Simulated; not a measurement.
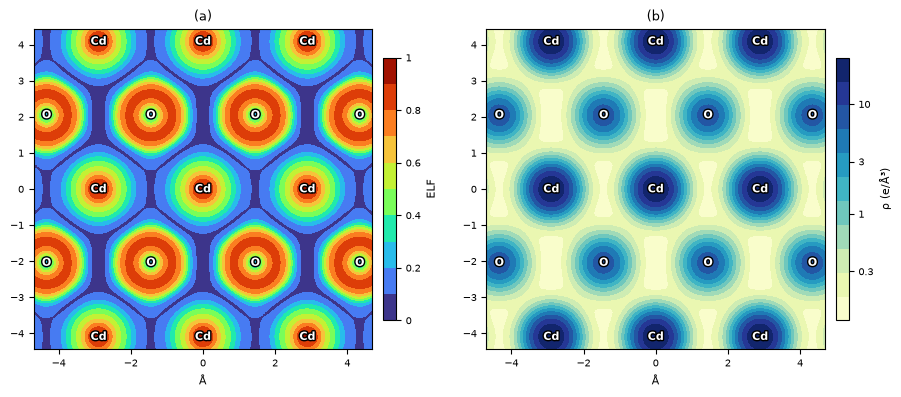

The picture shows: CdO. (a) electron localisation function; (b) valence electron density on the (011) plane of the conventional cell.

Space group Pm-3m; computed pressure about 6 GPa in this cell.

Theory: DFT, PBE, PAW with the program's default frozen-core files, scalar-relativistic.

Core electrons are frozen (PAW), and the valence fields are smoothed inside the atomic spheres.

Q: Describe what can be read from this map.

A: The plane passes through Cd and O nuclei.
Cd–O (2.51 Å): ρ is about 0.26 e/Å³ halfway; the ELF is about 0.10 at the midpoint; no localised pair shows between them.
Between the atoms the lowest density in this plane is 0.11 e/Å³.
The features right at Cd lie inside the PAW spheres, where the map follows smoothed inner orbitals and isn't to be read closely.

Q: Does the calculation make it a metal, or give it a gap?

A: It has no gap at the Fermi level in this calculation.

Time and hardware: the run behind this (2 atoms in its input) took 2.9 s of wall time on one thread of Arm Neoverse V2, with a peak memory of 0.33 GiB. The host was shared with other jobs. The program was a development build.
